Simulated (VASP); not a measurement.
**HgSe in VASP: how settings move the PBE single point**

The PBE single point of HgSe (zincblende), under -1.0 % equal strain in all directions is repeated with altered inputs. Which of them can be trusted?

The runs shown are made with VASP 6.6.1. PAW datasets, plane waves. The values are computed, spin-unpolarised, and not measurements.

## 1. The structure to begin with

The cell comes from an earlier relaxation with r2SCAN in another program.

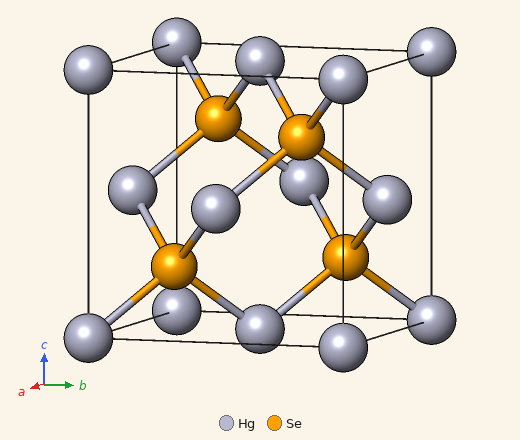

The cell seen slightly off an axis (mercury light grey, selenium orange). The conventional cell is drawn.

Coordinates:

```cif
data_structure
_symmetry_space_group_name_H-M 'P 1'
_symmetry_Int_Tables_number 1
_cell_length_a 4.3300
_cell_length_b 4.3300
_cell_length_c 4.3300
_cell_angle_alpha 60.000
_cell_angle_beta 60.000
_cell_angle_gamma 60.000
_cell_volume 57.40
loop_
_atom_site_label
_atom_site_type_symbol
_atom_site_fract_x
_atom_site_fract_y
_atom_site_fract_z
_atom_site_occupancy
Hg1 Hg 0.00000 0.00000 0.00000 1
Se1 Se 0.25000 0.25000 0.25000 1
```

## 2. Baseline

The input, INCAR:

```
ENCUT = 520.000000
SIGMA = 0.020000
EDIFF = 1.00e-07
GGA = PE
PREC = Accurate
IBRION = -1
ISIF = 2
ISMEAR = -1
NBANDS = 16
NELM = 120
NSW = 0
LASPH = .TRUE.
LCHARG = .FALSE.
LWAVE = .FALSE.
LREAL = .FALSE.
```

The input, KPOINTS:

```
KPOINTS created by Atomic Simulation Environment
0
Gamma
8 8 8
0 0 0
```

The input, POSCAR:

```
Hg Se
 1.0000000000000000
     0.0000000000000000    3.0617384462000001    3.0617384462000001
     3.0617384462000001    0.0000000000000000    3.0617384462000001
     3.0617384462000001    3.0617384462000001    0.0000000000000000
 Hg  Se
   1   1
Cartesian
  0.0000000000000000  0.0000000000000000  0.0000000000000000
  1.5308692230999998  1.5308692230999998  1.5308692230999998
```

A file KPOINTS_OPT adds named points for the levels; it doesn't enter the self-consistent loop.

Potentials: the recommended PBE PAW datasets, 18 valence electrons.

Launch:

```sh
$ mpirun -np 1 vasp_std
```

The closing lines of the self-consistent loop in OSZICAR:

```text
DAV:  12    -0.404299607576E+01    0.16545E-05   -0.84541E-06  1104   0.400E-02    0.696E-03
DAV:  13    -0.404299610425E+01   -0.28484E-07   -0.10557E-06  1112   0.714E-03    0.256E-03
DAV:  14    -0.404299616105E+01   -0.56807E-07   -0.14469E-07  1056   0.241E-03
   1 F= -.40429962E+01 E0= -.40429202E+01  d E =-.151835E-03
```

It took 22 s on 1 MPI rank of Intel Xeon Platinum 8488C, shared host; peak memory 0.19 GiB.

It gives: energy (σ→0) -4.0429 eV, pressure 3.60 GPa, gap on the mesh 0.00 eV.

## 3. Altered input 1

Changes to INCAR since step 2:

```diff
@@ -8,4 +8,2 @@
 ISMEAR = -1
-NBANDS = 16
-NELM = 120
 NSW = 0
@@ -15 +13,3 @@
 LREAL = .FALSE.
+NBANDS = 33
+NELM = 87
```

KPOINTS is that of step 2.

POSCAR is that of step 2.

Launch:

```sh
$ mpirun -np 1 vasp_std
```

Standard output, without the iteration lines:

```text
POSCAR found type information on POSCAR HgSe
 POSCAR found :  2 types and       2 ions
 LDA part: xc-table for (Slater+PW92), standard interpolation
 POSCAR, INCAR and KPOINTS ok, starting setup
 FFT: planning ... GRIDC
 FFT: planning ... GRID_SOFT
 FFT: planning ... GRID
 WAVECAR not read
 entering main loop
```

OSZICAR:

```text
N       E                     dE             d eps       ncg     rms          rms(c)
DAV:   1     0.133783274555E+03    0.13378E+03   -0.73916E+03  1922   0.487E+02
DAV:   2     0.136579857190E+01   -0.13242E+03   -0.11328E+03  2253   0.146E+02
DAV:   3    -0.433055696871E+01   -0.56964E+01   -0.56465E+01  2332   0.326E+01
DAV:   4    -0.435025953923E+01   -0.19703E-01   -0.19700E-01  2163   0.196E+00
DAV:   5    -0.435031135369E+01   -0.51814E-04   -0.51814E-04  2350   0.945E-02    0.764E+00
DAV:   6    -0.405783883072E+01    0.29247E+00   -0.15809E-01  2244   0.478E+00    0.598E+00
DAV:   7    -0.404377515086E+01    0.14064E-01   -0.48640E-02  2316   0.966E-01    0.271E+00
DAV:   8    -0.404303194914E+01    0.74320E-03   -0.10260E-02  2197   0.618E-01    0.193E-01
DAV:   9    -0.404295353065E+01    0.78418E-04   -0.46000E-04  2293   0.165E-01    0.941E-02
DAV:  10    -0.404298204160E+01   -0.28511E-04   -0.53544E-05  2236   0.451E-02    0.290E-02
DAV:  11    -0.404299568263E+01   -0.13641E-04   -0.14059E-05  2234   0.170E-02    0.433E-03
DAV:  12    -0.404299612116E+01   -0.43853E-06   -0.61976E-07  2305   0.578E-03    0.390E-03
DAV:  13    -0.404299619108E+01   -0.69924E-07   -0.26881E-07  2163   0.328E-03
   1 F= -.40429962E+01 E0= -.40429203E+01  d E =-.151836E-03
```

Parts of OUTCAR:

```text
k-points           NKPTS =     29   k-points in BZ     NKDIM =     29   number of bands    NBANDS=     33

   NELECT =      18.0000    total number of electrons

   dimension x,y,z NGX =    32 NGY =   32 NGZ =   32
   dimension x,y,z NGXF=    64 NGYF=   64 NGZF=   64

  energy-cutoff  :      520.00
  volume of cell :       57.40
      direct lattice vectors                 reciprocal lattice vectors
     0.000000000  3.061738446  3.061738446    -0.163305916  0.163305916  0.163305916
     3.061738446  0.000000000  3.061738446     0.163305916 -0.163305916  0.163305916
     3.061738446  3.061738446  0.000000000     0.163305916  0.163305916 -0.163305916

 k-points in reciprocal lattice and weights: KPOINTS created by Atomic Simulation Env
   0.00000000  0.00000000  0.00000000       0.002
   0.12500000  0.00000000  0.00000000       0.016
   0.25000000  0.00000000  0.00000000       0.016
   0.37500000  0.00000000  0.00000000       0.016
   0.50000000  0.00000000  0.00000000       0.008
   0.12500000  0.12500000  0.00000000       0.012
   0.25000000  0.12500000  0.00000000       0.047
   0.37500000  0.12500000  0.00000000       0.047
[... 21 more k-points ...]

 E-fermi :   1.5688

 k-point     1 :       0.0000    0.0000    0.0000
  band No.  band energies     occupation
      1     -11.7677      2.00000
      2      -5.4964      2.00000
      3      -5.4964      2.00000
      4      -5.4964      2.00000
      5      -4.7868      2.00000
      6      -4.7868      2.00000
      7       0.5916      2.00000
      8       1.5548      1.33594
      9       1.5548      1.33594
     10       1.5548      1.33593
     11       7.0712      0.00000
     12       7.0712      0.00000
     13       7.0712      0.00000
     14      10.0283      0.00000
     15      12.8311      0.00000
     16      12.8311      0.00000
     17      13.4764      0.00000
     18      13.4764      0.00000
     19      13.4764      0.00000
     20      15.2977      0.00000
     21      24.1280      0.00000
     22      24.1280      0.00000
     23      24.1280      0.00000
     24      25.1535      0.00000
     25      25.1535      0.00000
     26      25.1535      0.00000
     27      25.8274      0.00000
     28      25.8274      0.00000
     29      25.8274      0.00000
     30      27.6564      0.00000
     31      27.6564      0.00000
     32      31.5678      0.00000
     33      35.3816      0.00000

[... the tables of k-points 2 to 29 left out ...]

  Total        1.2906798      1.2906798      1.2906798     -0.0000000      0.0000000     -0.0000000
  in kB       36.0242418     36.0242418     36.0242418     -0.0000000      0.0000000     -0.0000000
  external PRESSURE =      36.0242418 kB  Pullay stress =       0.0000000 kB

 POSITION                                       TOTAL-FORCE (eV/Angst)
 -----------------------------------------------------------------------------------
      0.00000      0.00000      0.00000         0.000000      0.000000      0.000000
      1.53087      1.53087      1.53087        -0.000000     -0.000000     -0.000000
 -----------------------------------------------------------------------------------
    total drift:                               -0.000000     -0.000000     -0.000000

  FREE ENERGIE OF THE ION-ELECTRON SYSTEM (eV)
  ---------------------------------------------------
  free  energy   TOTEN  =        -4.0429961911 eV

  energy  without entropy=       -4.0428443554  energy(sigma->0) =       -4.04292027
```

Wall time 24 s (1 MPI rank of Intel Xeon Platinum 8488C, shared host); peak memory 0.2 GiB.

Changed: NBANDS = 33, NELM = 87. VASP runs to the end. Against the reference the energy moves by less than 0.1 meV/atom.

## 4. Altered input 2

Changes to INCAR since step 2:

```diff
@@ -9,3 +9,2 @@
 NBANDS = 16
-NELM = 120
 NSW = 0
@@ -15 +14,3 @@
 LREAL = .FALSE.
+AMIX = 0.8
+NELM = 72
```

The input, KPOINTS:

```
KPOINTS created by Atomic Simulation Environment
0
Gamma
6 6 6
0 0 0
```

POSCAR is that of step 2.

Launch:

```sh
$ mpirun -np 1 vasp_std
```

Printed to the terminal (iteration lines stand in OSZICAR):

```text
POSCAR found type information on POSCAR HgSe
 POSCAR found :  2 types and       2 ions
 LDA part: xc-table for (Slater+PW92), standard interpolation
 POSCAR, INCAR and KPOINTS ok, starting setup
 FFT: planning ... GRIDC
 FFT: planning ... GRID_SOFT
 FFT: planning ... GRID
 WAVECAR not read
 entering main loop
```

OSZICAR:

```text
N       E                     dE             d eps       ncg     rms          rms(c)
DAV:   1     0.107942511455E+03    0.10794E+03   -0.86211E+03   520   0.101E+03
DAV:   2    -0.338810908109E+00   -0.10828E+03   -0.10075E+03   576   0.236E+02
DAV:   3    -0.432797385522E+01   -0.39892E+01   -0.39777E+01   640   0.462E+01
DAV:   4    -0.434534869621E+01   -0.17375E-01   -0.17374E-01   608   0.307E+00
DAV:   5    -0.434544438380E+01   -0.95688E-04   -0.95687E-04   656   0.203E-01    0.765E+00
DAV:   6    -0.413279871263E+01    0.21265E+00   -0.18319E+00   736   0.193E+01    0.725E+00
DAV:   7    -0.403364044520E+01    0.99158E-01   -0.42776E-01   584   0.889E+00    0.267E+00
DAV:   8    -0.403761693369E+01   -0.39765E-02   -0.39149E-02   560   0.127E+00    0.634E-01
DAV:   9    -0.403653881352E+01    0.10781E-02   -0.20435E-03   568   0.286E-01    0.158E-01
DAV:  10    -0.403650459317E+01    0.34220E-04   -0.50627E-04   616   0.184E-01    0.418E-02
DAV:  11    -0.403649925547E+01    0.53377E-05   -0.50844E-05   608   0.868E-02    0.173E-02
DAV:  12    -0.403649939888E+01   -0.14341E-06   -0.32711E-06   608   0.174E-02    0.213E-03
DAV:  13    -0.403649937111E+01    0.27768E-07   -0.14947E-07   544   0.248E-03
   1 F= -.40364994E+01 E0= -.40363225E+01  d E =-.353675E-03
```

OUTCAR, selected sections:

```text
k-points           NKPTS =     16   k-points in BZ     NKDIM =     16   number of bands    NBANDS=     16

   NELECT =      18.0000    total number of electrons

   dimension x,y,z NGX =    32 NGY =   32 NGZ =   32
   dimension x,y,z NGXF=    64 NGYF=   64 NGZF=   64

  energy-cutoff  :      520.00
  volume of cell :       57.40
      direct lattice vectors                 reciprocal lattice vectors
     0.000000000  3.061738446  3.061738446    -0.163305916  0.163305916  0.163305916
     3.061738446  0.000000000  3.061738446     0.163305916 -0.163305916  0.163305916
     3.061738446  3.061738446  0.000000000     0.163305916  0.163305916 -0.163305916

 k-points in reciprocal lattice and weights: KPOINTS created by Atomic Simulation Env
   0.00000000  0.00000000  0.00000000       0.005
   0.16666667  0.00000000  0.00000000       0.037
   0.33333333  0.00000000  0.00000000       0.037
   0.50000000  0.00000000  0.00000000       0.019
   0.16666667  0.16666667  0.00000000       0.028
   0.33333333  0.16666667  0.00000000       0.111
   0.50000000  0.16666667  0.00000000       0.111
  -0.33333333  0.16666667  0.00000000       0.111
[... 8 more k-points ...]

 E-fermi :   1.5721

 k-point     1 :       0.0000    0.0000    0.0000
  band No.  band energies     occupation
      1     -11.7634      2.00000
      2      -5.4958      2.00000
      3      -5.4958      2.00000
      4      -5.4958      2.00000
      5      -4.7869      2.00000
      6      -4.7869      2.00000
      7       0.5931      2.00000
      8       1.5582      1.33335
      9       1.5582      1.33335
     10       1.5582      1.33335
     11       7.0721      0.00000
     12       7.0721      0.00000
     13       7.0721      0.00000
     14      10.0305      0.00000
     15      12.8327      0.00000
     16      12.8327      0.00000

 k-point     2 :       0.1667    0.0000    0.0000
  band No.  band energies     occupation
      1     -11.6544      2.00000
      2      -5.4467      2.00000
      3      -5.4467      2.00000
      4      -5.4369      2.00000
      5      -4.7892      2.00000
      6      -4.7892      2.00000
      7      -0.7316      2.00000
      8       1.3019      2.00000
      9       1.3019      2.00000
     10       2.3698      0.00000
     11       6.6878      0.00000
     12       7.4150      0.00000
     13       7.4150      0.00000
     14      11.2959      0.00000
     15      11.7950      0.00000
     16      11.7950      0.00000

 k-point     3 :       0.3333    0.0000    0.0000
  band No.  band energies     occupation
      1     -11.4267      2.00000
      2      -5.3627      2.00000
      3      -5.3627      2.00000
      4      -5.1086      2.00000
      5      -4.7688      2.00000
      6      -4.7688      2.00000
      7      -2.5622      2.00000
      8       0.8388      2.00000
      9       0.8388      2.00000
     10       2.6859      0.00000
     11       7.5525      0.00000
     12       7.7915      0.00000
     13       7.7915      0.00000
     14      10.8489      0.00000
     15      12.0791      0.00000
     16      12.0791      0.00000

[... the tables of k-points 4 to 16 left out ...]

  Total        1.3063085      1.3063085      1.3063085      0.0000000      0.0000000      0.0000000
  in kB       36.4604540     36.4604540     36.4604540      0.0000000      0.0000000      0.0000000
  external PRESSURE =      36.4604540 kB  Pullay stress =       0.0000000 kB

 POSITION                                       TOTAL-FORCE (eV/Angst)
 -----------------------------------------------------------------------------------
      0.00000      0.00000      0.00000        -0.000000     -0.000000     -0.000000
      1.53087      1.53087      1.53087         0.000000      0.000000      0.000000
 -----------------------------------------------------------------------------------
    total drift:                               -0.000000     -0.000000     -0.000000

  FREE ENERGIE OF THE ION-ELECTRON SYSTEM (eV)
  ---------------------------------------------------
  free  energy   TOTEN  =        -4.0364993711 eV

  energy  without entropy=       -4.0361456965  energy(sigma->0) =       -4.03632253
```

Wall time 12 s (1 MPI rank of Intel Xeon Platinum 8488C, shared host); peak memory 0.17 GiB.

Changed: AMIX = 0.8, NELM = 72, mesh 6×6×6. The run ends normally. Against the reference the energy moves by +3.3 meV/atom.

## 5. Altered input 3

Changes to INCAR since step 2:

```diff
@@ -2,3 +2,2 @@
 SIGMA = 0.020000
-EDIFF = 1.00e-07
 GGA = PE
@@ -15 +14,2 @@
 LREAL = .FALSE.
+EDIFF = 0.0001
```

KPOINTS is that of step 2.

POSCAR is that of step 2.

Launch:

```sh
$ mpirun -np 1 vasp_std
```

Printed to the terminal (iteration lines stand in OSZICAR):

```text
POSCAR found type information on POSCAR HgSe
 POSCAR found :  2 types and       2 ions
 LDA part: xc-table for (Slater+PW92), standard interpolation
 POSCAR, INCAR and KPOINTS ok, starting setup
 FFT: planning ... GRIDC
 FFT: planning ... GRID_SOFT
 FFT: planning ... GRID
 WAVECAR not read
 entering main loop
```

OSZICAR:

```text
N       E                     dE             d eps       ncg     rms          rms(c)
DAV:   1     0.112731132568E+03    0.11273E+03   -0.84184E+03   936   0.995E+02
DAV:   2    -0.263493696507E+00   -0.11299E+03   -0.10586E+03  1080   0.241E+02
DAV:   3    -0.433370848931E+01   -0.40702E+01   -0.40589E+01  1160   0.473E+01
DAV:   4    -0.435022182240E+01   -0.16513E-01   -0.16513E-01  1160   0.308E+00
DAV:   5    -0.435031070047E+01   -0.88878E-04   -0.88878E-04  1160   0.201E-01    0.764E+00
DAV:   6    -0.405474932175E+01    0.29556E+00   -0.49039E-01  1360   0.987E+00    0.600E+00
DAV:   7    -0.404391435429E+01    0.10835E-01   -0.11855E-01   992   0.245E+00    0.265E+00
DAV:   8    -0.404311835463E+01    0.79600E-03   -0.14666E-02  1072   0.147E+00    0.197E-01
DAV:   9    -0.404297429473E+01    0.14406E-03   -0.15299E-03  1152   0.555E-01    0.698E-02
DAV:  10    -0.404298052724E+01   -0.62325E-05   -0.14137E-04   840   0.152E-01
   1 F= -.40429805E+01 E0= -.40429046E+01  d E =-.151840E-03
```

From OUTCAR:

```text
k-points           NKPTS =     29   k-points in BZ     NKDIM =     29   number of bands    NBANDS=     16

   NELECT =      18.0000    total number of electrons

   dimension x,y,z NGX =    32 NGY =   32 NGZ =   32
   dimension x,y,z NGXF=    64 NGYF=   64 NGZF=   64

  energy-cutoff  :      520.00
  volume of cell :       57.40
      direct lattice vectors                 reciprocal lattice vectors
     0.000000000  3.061738446  3.061738446    -0.163305916  0.163305916  0.163305916
     3.061738446  0.000000000  3.061738446     0.163305916 -0.163305916  0.163305916
     3.061738446  3.061738446  0.000000000     0.163305916  0.163305916 -0.163305916

 k-points in reciprocal lattice and weights: KPOINTS created by Atomic Simulation Env
   0.00000000  0.00000000  0.00000000       0.002
   0.12500000  0.00000000  0.00000000       0.016
   0.25000000  0.00000000  0.00000000       0.016
   0.37500000  0.00000000  0.00000000       0.016
   0.50000000  0.00000000  0.00000000       0.008
   0.12500000  0.12500000  0.00000000       0.012
   0.25000000  0.12500000  0.00000000       0.047
   0.37500000  0.12500000  0.00000000       0.047
[... 21 more k-points ...]

 E-fermi :   1.5666

 k-point     1 :       0.0000    0.0000    0.0000
  band No.  band energies     occupation
      1     -11.7696      2.00000
      2      -5.4995      2.00000
      3      -5.4995      2.00000
      4      -5.4995      2.00000
      5      -4.7900      2.00000
      6      -4.7900      2.00000
      7       0.5886      2.00000
      8       1.5526      1.33594
      9       1.5526      1.33594
     10       1.5526      1.33594
     11       7.0695      0.00000
     12       7.0695      0.00000
     13       7.0695      0.00000
     14      10.0225      0.00000
     15      12.8309      0.00000
     16      12.8309      0.00000

 k-point     2 :       0.1250    0.0000    0.0000
  band No.  band energies     occupation
      1     -11.7062      2.00000
      2      -5.4703      2.00000
      3      -5.4703      2.00000
      4      -5.4700      2.00000
      5      -4.7922      2.00000
      6      -4.7922      2.00000
      7      -0.2962      2.00000
      8       1.3999      1.99952
      9       1.3999      1.99952
     10       2.1568      0.00000
     11       6.7326      0.00000
     12       7.2808      0.00000
     13       7.2808      0.00000
     14      11.0047      0.00000
     15      11.9951      0.00000
     16      11.9951      0.00000

 k-point     3 :       0.2500    0.0000    0.0000
  band No.  band energies     occupation
      1     -11.5486      2.00000
      2      -5.4053      2.00000
      3      -5.4053      2.00000
      4      -5.3275      2.00000
      5      -4.7870      2.00000
      6      -4.7870      2.00000
      7      -1.6598      2.00000
      8       1.0587      2.00000
      9       1.0587      2.00000
     10       2.6150      0.00000
     11       6.9261      0.00000
     12       7.6574      0.00000
     13       7.6574      0.00000
     14      11.1317      0.00000
     15      11.7017      0.00000
     16      11.7017      0.00000

[... the tables of k-points 4 to 29 left out ...]

  Total        1.3127654      1.3127654      1.3127654      0.0000000      0.0000000      0.0000000
  in kB       36.6406726     36.6406726     36.6406726      0.0000000      0.0000000      0.0000000
  external PRESSURE =      36.6406726 kB  Pullay stress =       0.0000000 kB

 POSITION                                       TOTAL-FORCE (eV/Angst)
 -----------------------------------------------------------------------------------
      0.00000      0.00000      0.00000         0.000000     -0.000000     -0.000000
      1.53087      1.53087      1.53087        -0.000000      0.000000      0.000000
 -----------------------------------------------------------------------------------
    total drift:                               -0.000000     -0.000000     -0.000000

  FREE ENERGIE OF THE ION-ELECTRON SYSTEM (eV)
  ---------------------------------------------------
  free  energy   TOTEN  =        -4.0429805272 eV

  energy  without entropy=       -4.0428286872  energy(sigma->0) =       -4.04290461
```

Wall time 13 s (1 MPI rank of Intel Xeon Platinum 8488C, shared host); peak memory 0.18 GiB.

Changed: EDIFF = 0.0001. The run ends normally. Against the reference the energy moves by less than 0.1 meV/atom.

[end of part 1 of 2]
